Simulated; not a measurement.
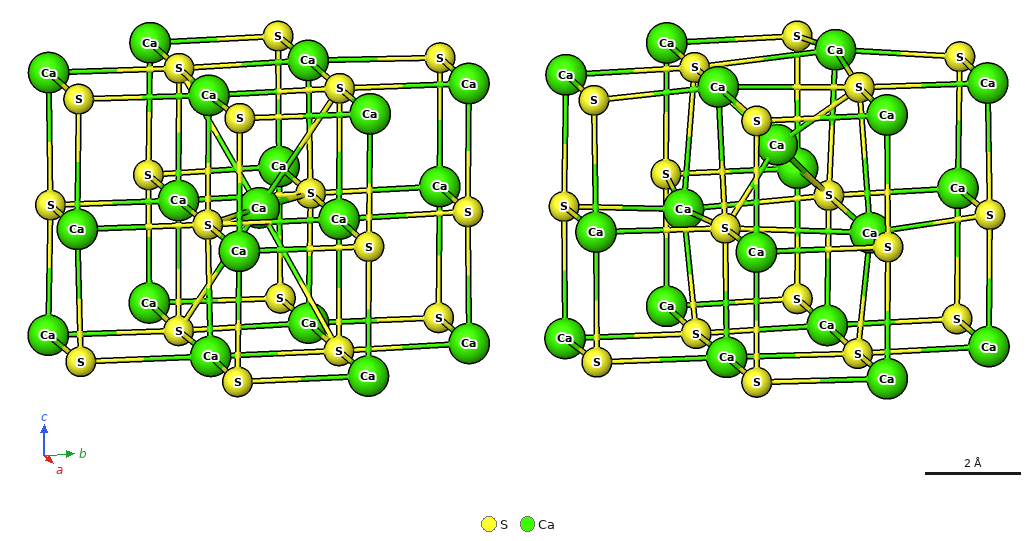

Two geometries of a defect cell of composition S32Ca33, drawn at one scale. One is the start of a relaxation, the other its converged end. The picture is a ball-and-stick view of the atoms within 5.8 Å of the atom that moves most (axes of the cell of the calculation (origin shifted)), seen slightly off an axis.

Theory: DFT, PBEsol, PAW, plane waves. Settings: plane-wave cutoff 420 eV; k-point mesh 1 × 1 × 1; mesh shifted by (0.25, 0.25, 0.25); collinear spin; atoms relaxed in a fixed cell; force threshold 0.03 eV/Å; at most 80 steps.

Which geometry has the lower energy?

Answer. The right one is the relaxed one. The energy falls by 9.643 eV per cell of the calculation in 11 geometry steps. The largest force component goes from 7.8 to 0.023 eV/Å. A Ca atom moves most: 1.36 Å along +c. Largest moves by element: Ca 1.36 Å, S 0.11 Å. The cell doesn't change. Among the contacts that change: Ca–S 3.487 → 4.724 Å, Ca–S 3.504 → 4.731 Å, Ca–Ca 3.454 → 4.678 Å, Ca–Ca 3.474 → 4.678 Å. Among the angles between lasting bonds that change: S–Ca–S 177.8° → 109.7°, S–Ca–S 71.6° → 109.6°, S–Ca–S 90.5° → 109.3°. The program noted that the starting moments weren't kept. The run may lie on a higher electronic state than the lowest, so the end point isn't shown to be the ground-state structure. Cost: 12 s on 1 × NVIDIA GB200 with 8 threads of Arm Neoverse-V2, peak memory 2 GiB.
